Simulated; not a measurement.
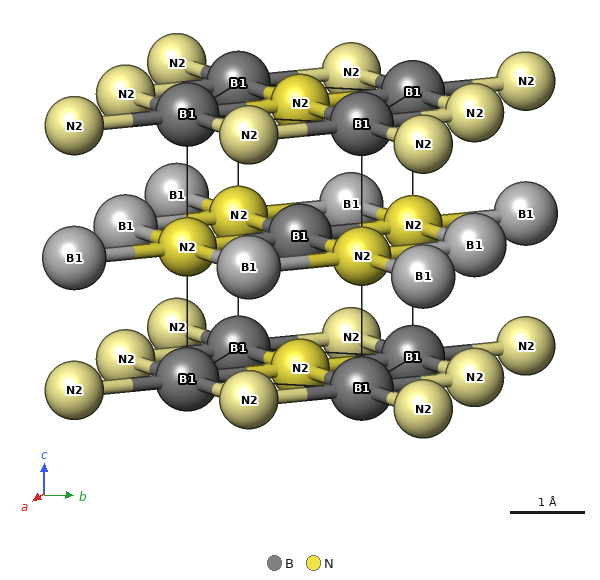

The input geometry (ball-and-stick view of the cell 2 times as large as that of the calculation, set on its symmetry axes, seen slightly off an axis; neighbours outside the cell are drawn fainter; atoms are numbered from 1 in the order of the input).

BN: band-structure calculation

BN (I4/mmm, 2 atoms in the cell), computed with DFT, PBE, plane waves, PAW, no spin polarisation.

The structure was built on a prototype by a generator. The geometry comes from this level: r2SCAN (a point of a series of strains). It belongs to a series of runs on one base structure; here: uniaxial_z strain +4.7%. Figures and captions count atoms from 1; the log counts them from 0 in places.

## Log
```
scf.n_extra_bands = 4 over 4 filled bands (N_el = 8.0): the run solves 8 bands
Engine: dft, aarch64-unknown-linux-gnu
Pseudopotentials: kind: paw
Pseudopotential: B, paw, valence charge 3, recommended cutoff 420 eV (normal), B.paw
Pseudopotential: N, paw, valence charge 5, recommended cutoff 420 eV (normal), N.paw
Functional definition: PBE
  parameter kappa = 0.804
  parameter beta = 0.06672455060314922
  exchange = pbe_x(kappa = kappa, mu = beta*pi^2/3)
  correlation = pbe_c(beta = beta)
Crystal: 2 atoms, lattice volume = 11.139 Å³
Basis set: ecut = 420 eV, 199 PW (Γ), exchange–correlation on 36×36×36 points (8 copies of the dense FFT grid, shifted against one another)
Bands: 8, of which v1, the nominal top of the filled ones, is band 4 counted from 1 (3 counted from 0)
Symmetry: 16 space group operations
Space group: I4/mmm (ITA 139), of the structure as read, at distance tolerance 2.2e-5 Å
k-points: 163 of 1728
Non-local potential: B, projectors of the file, l = 0: 2, l = 1: 2, l = 2: 1
Non-local potential: N, projectors of the file, l = 0: 2, l = 1: 2, l = 2: 1
PAW form: soft (Blöchl's): semilocal exchange-correlation on the pseudo side does not see the compensation charge
PAW one-centre angular grid: B, 110 points (default); XC on 64 Gauss nodes
PAW one-centre angular grid: N, 110 points (default); XC on 64 Gauss nodes
Initial density: superposition of atomic densities (neutral atoms: chi_scale 0, normalization atom), corrected by the library's trained network
Initial wavefunctions: pseudopotential atomic-orbital guess
Functional: x = pbe(κ = 0.804, μ = 0.2195149727645171), c = pbe(β = 0.06672455060314922)
SCF iter   1: F=—  HF=-538.751389 eV  |F-HF|=—  |Δ(HF+E_count)|=         —  Δρ=1.22e-2  dr2=1.33e-2  ethr=1.77e-3  ⟨swp⟩=4.8  Hψ=8418  notcnv=0
preconditioner: auto → none  [insulator: Δε(μ)=0.718 eV  Ē_g=17.955 eV  σ=0.020 eV  W_gap=1.00  n_scr=0 (ndim 8)  ℏωp=31.5 eV  f_vac=0.000  D(μ)=0.00/eV (n_scr^D=0)  ε∞_Penn≈4.1]
SCF iter   2: F=—  HF=-538.748738 eV  |F-HF|=—  |Δ(HF+E_count)|=   2.65e-3  Δρ=4.57e-3  dr2=1.89e-3  ethr=1.67e-4  ⟨swp⟩=2.0  Hψ=3066  notcnv=0
SCF iter   3: F=—  HF=-538.748446 eV  |F-HF|=—  |Δ(HF+E_count)|=   2.92e-4  Δρ=4.81e-4  dr2=1.16e-5  ethr=2.37e-5  ⟨swp⟩=2.8  Hψ=2353  notcnv=0
SCF iter   4: F=—  HF=-538.748454 eV  |F-HF|=—  |Δ(HF+E_count)|=   8.15e-6  Δρ=5.32e-5  dr2=2.23e-7  ethr=1.44e-7  ⟨swp⟩=2.5  Hψ=1956  notcnv=0
iter 5 did not close the SCF: its close was put off for the readings that it lacked (scf_convergence_deferred on its scf_iter line)
SCF iter   5: F=-538.748454 eV  HF=-538.748454 eV  |F-HF|=6.67e-10  |Δ(HF+E_count)|=   4.48e-8  Δρ=5.96e-6  dr2=2.37e-9  ethr=2.79e-9  ⟨swp⟩=1.3  Hψ=1382  notcnv=0
SCF iter   6: F=-538.748454 eV  HF=-538.748454 eV  |F-HF|=7.96e-13  |Δ(HF+E_count)|=  2.34e-10  Δρ=3.04e-7  dr2=5.66e-12  ethr=2.96e-11  ⟨swp⟩=1.5  Hψ=3919  notcnv=0
SCF 1 converged in 6 iterations: F = -538.748454 eV  dr2 = 5.66e-12
  greatest PAW one-centre occupation: 0.787 electrons in one spin orbital (limit 2), on the N atom at site 1 (counted from 0), in its partial waves of l = 0
NSCF: frozen V_eff on 7 k-points
SCF converged after 6 iterations
Free energy (F): -538.748454 eV
Harris-Foulkes:  -538.748454 eV  (|F-HF|=7.96e-13)
Internal energy: -538.748454 eV  (E = F + TS)
E sigma→0 (E₀):  -538.748454 eV
Fermi energy:    14.099962 eV
--- Per-component energies (eV) ---
  E_band       = 42.349953
  E_kinetic    = 180.846054
  E_local      = -131.564798  (includes V_loc(G=0)·N_el)
  E_nonlocal   = 55.730946
  E_hartree    = 36.957843
  E_xc         = -92.381952
  E_vxc        = -115.007915  (∫ρ·V_xc dr)
  E_paw        = -205.605699  (= ΣΔE_a)
  E_vpaw       = -21.570117  (= ΣTr[D̂ρ^β])
  E_aug_tail   = 0.000095  (compensation charges beyond the density's cutoff)
  E_ewald      = -382.730942
  E_smearing   = -0.000000  (= −TS)
  E_closure    = 0.000000  (closes the sum)
  Σ components = -538.748454   (vs F -538.748454, Δ=0.00e0)
--- Forces (eV/Å), atoms counted from 1 ---
  atom   1  B     -0.00000000     0.00000000     0.00000000
  atom   2  N      0.00000000     0.00000000     0.00000000
  max |Σ_I F_I| component: 6.31e-30 eV/Å
--- Stress (GPa, compression-positive) ---
       -9.367879       0.000000       0.000000
        0.000000      -9.367879       0.000000
        0.000000       0.000000     -15.761957
  P = ⅓ Tr σ = -11.4992 GPa (-114.992 kbar)
--- Band table (eV; the first three rows and the last of 163) ---
  k-point 0: bands = ["-8.1396", "12.5776", "12.5776", "13.5516", "22.0452", "23.8853", "26.1654", "26.1654"]
  k-point 1: bands = ["-7.9504", "11.9076", "12.5929", "13.3474", "22.2883", "23.4992", "25.5114", "25.8363"]
  k-point 2: bands = ["-7.3878", "9.9747", "12.6548", "13.1467", "21.9371", "22.9573", "23.9845", "25.4941"]
  k-point 162: bands = ["-1.1462", "2.3217", "8.6346", "8.6346", "15.4003", "23.1094", "28.1422", "28.1422"]
```

## File bands.tsv
```
# k_distance	band_0	band_1	band_2	band_3	band_4	band_5	band_6	band_7
# fermi_ev = 14.099962
# lock_threshold_ev = 1e-6
# [0, 0, 0] at k_distance = 0.000000
# [0.5, 0, 0.5] at k_distance = 1.799488
# [0.625, 0.25, 0.625] at k_distance = 2.421672
# [0.375, 0.375, 0.75] at k_distance = 3.515588
# [0.5, 0.5, 0.5] at k_distance = 4.585019
# [0.5, 0.25, 0.75] at k_distance = 5.829387
# [0, 0.1666666667, -0.1666666667] at k_distance = 8.455157
# levels_relative_to = fermi_ev
# free_energy_ev = -538.748454
# largest_residual_norms_ev = 1.465e-4 5.972e-4 3.938e-4 3.243e-4 1.088e-3 7.719e-4 7.890e-4 7.399e-4
0.000000	-22.239519	-1.522335	-1.522335	-0.548349	7.945233	9.785324	12.065458	12.065458
1.799488	-14.344851	-11.700891	-6.416968	-5.311945	0.283005	8.376634	12.479796	14.632079
2.421672	-14.731231	-10.535566	-8.916376	-4.647368	2.374349	10.060699	12.090781	14.810930
3.515588	-15.161233	-10.511510	-9.142653	-4.221456	3.384799	10.614116	12.204220	13.389859
4.585019	-17.262509	-12.502712	-1.124617	-0.771128	4.242638	5.079229	6.755062	12.635459
5.829387	-14.647511	-9.330465	-9.306932	-7.298597	6.527874	7.706846	12.680038	13.942537
8.455157	-20.284781	-5.536696	-4.607411	-0.313793	5.638839	7.369153	10.468270	12.065486
```

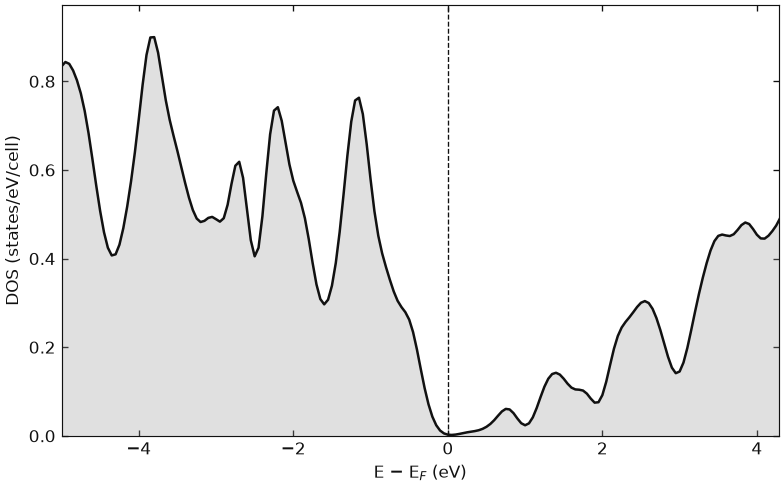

Density of states (the curve is built from the levels of the k mesh with Gaussians 0.3 eV wide, which also blur the band edges), with energies from the Fermi level. Small ripples come from the finite k-point mesh.

The run was set up as follows.

## The input
```yaml
crystal:
  lattice:
    - [0.0, 1.745825935, 1.8273560061]
    - [1.745825935, 0.0, 1.8273560061]
    - [1.745825935, 1.745825935, 0.0]
  atoms:
    - { symbol: B, position: [0.0, 0.0, 0.0] }
    - { symbol: "N", position: [0.5, 0.5, 0.5] }
kpoints:
  mp_grid: { grid: [12, 12, 12] }
  band_path:
    path:
      - [0.0, 0.0, 0.0]
      - [0.5, 0.0, 0.5]
      - [0.625, 0.25, 0.625]
      - [0.375, 0.375, 0.75]
      - [0.5, 0.5, 0.5]
      - [0.5, 0.25, 0.75]
      - [0.0, 0.1666666667, -0.1666666667]
    npoints: 1
hamiltonian:
  xc: pbe
scf:
  occupations: { method: fermi_dirac, width: 0.02 }
  n_extra_bands: 4
output:
  forces: true
  stress: true
  eigenvalues: true
```

## Key numbers

| quantity | value |
| --- | --- |
| outcome | converged |
| space group (tolerance 0.01 Å) | I4/mmm (139) |
| electrons treated | 8 |
| free energy | −538.7485 eV |
| Fermi energy | 14.100 eV |
| band gap | 0.60 eV |
| pressure | −11.50 GPa |
| largest force (length of the vector) | under 0.001 eV/Å |
| hardware | 4 threads of an Arm (aarch64) CPU, shared host |
| wall time | 0.6 s (CPU time 1.9 s) |
| peak memory | 0.26 GiB |

## Remarks

The cell is under a tension of 11.5 GPa at this level, so it is not at its volume of zero pressure.
